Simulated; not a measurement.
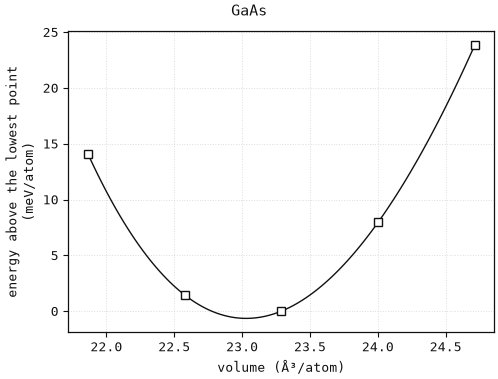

The picture above shows the energy above the lowest point against volume for GaAs, space group F-43m (No. 216) (one of a set of cubic test structures, which need not be the stable phase).

How it was computed, with a development build: equation of state of a cubic crystal from periodic Kohn-Sham density functional theory without spin, third-order Birch-Murnaghan fit to the free energies; pressure corrected for the finite basis. Level: HSE06.

structure type zinc blende; atoms in cell 2; space group number 216; lattice centring face-centred primitive; k mesh 4×4×4; occupation method Fermi–Dirac; occupation width 0.05 eV; wave cutoff 700 eV; datasets hard PAW; density tolerance 1e-10 eV; bands 22; density cutoff ratio 4; search for lower states default; exchange singularity regularized.

From this curve and the settings, what does the calculation give for the pressure at the same points?

The pressure falls from 4.245 GPa at volume 21.86 Å³/atom to −4.367 GPa at 24.71 Å³/atom, and changes sign near 23.04 Å³/atom.

```json
{"volume (Å³/atom)": "21.86", "pressure (GPa)": "4.245"}
{"volume (Å³/atom)": "22.58", "pressure (GPa)": "1.514"}
{"volume (Å³/atom)": "23.29", "pressure (GPa)": "-0.790"}
{"volume (Å³/atom)": "24.00", "pressure (GPa)": "-2.732"}
{"volume (Å³/atom)": "24.71", "pressure (GPa)": "-4.367"}
```

Caveats: modest k-mesh, values are not fully converged in k; pseudopotentials made with PBE, not this functional.
